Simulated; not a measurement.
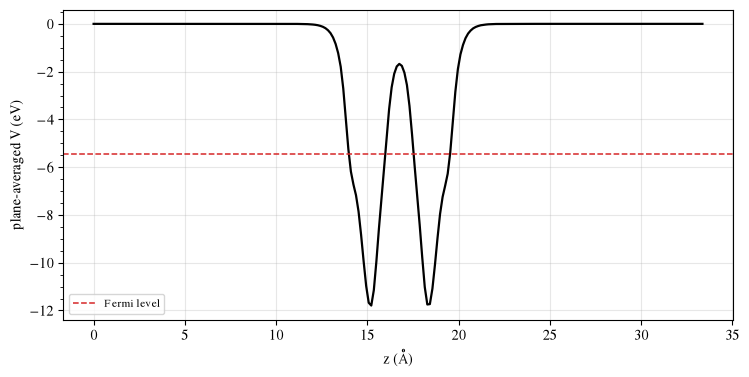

Figure 1: GaAs. Plane average of the electrostatic potential energy of an electron across the slab.

A structure generated by program, which may or may not match a known phase.

Level of theory: DFT PBE, scalar-relativistic, plane waves, PAW.

In a PAW calculation such maps are meaningful between the atoms, not at the nuclei.

```cif
data_structure
_symmetry_space_group_name_H-M 'P 1'
_symmetry_Int_Tables_number 1
_cell_length_a 4.0267
_cell_length_b 4.0267
_cell_length_c 33.4982
_cell_angle_alpha 90.000
_cell_angle_beta 90.000
_cell_angle_gamma 120.000
_cell_volume 470.37
loop_
_atom_site_label
_atom_site_type_symbol
_atom_site_fract_x
_atom_site_fract_y
_atom_site_fract_z
_atom_site_occupancy
Ga1 Ga 0.00000 0.00000 0.24082 1
Ga2 Ga 0.00000 0.00000 0.32638 1
As1 As 0.33333 0.66667 0.22032 1
As2 As 0.66667 0.33333 0.34687 1
```

**Read off the work function of this surface.**

The potential is flat in the vacuum, 5.44 eV above the Fermi level; this is the work function, the same on both faces.

**What are the slab's thickness and the vacuum gap?**

The outermost nuclei are 4.2 Å apart, in 4 atomic planes; the empty part of the cell is 29.3 Å wide.

Time and hardware: the PBE cell relaxation behind this (4 atoms in its input) took 4.2 min on one thread of Arm Neoverse N1, with a peak memory of 0.72 GiB. Command: `dft run input.yaml --threads 1 --pin off --max-ram 2560MiB --backend cpu --events-out ev --progress --plain --runs-dir out`. The host was shared, and the program was a development build.
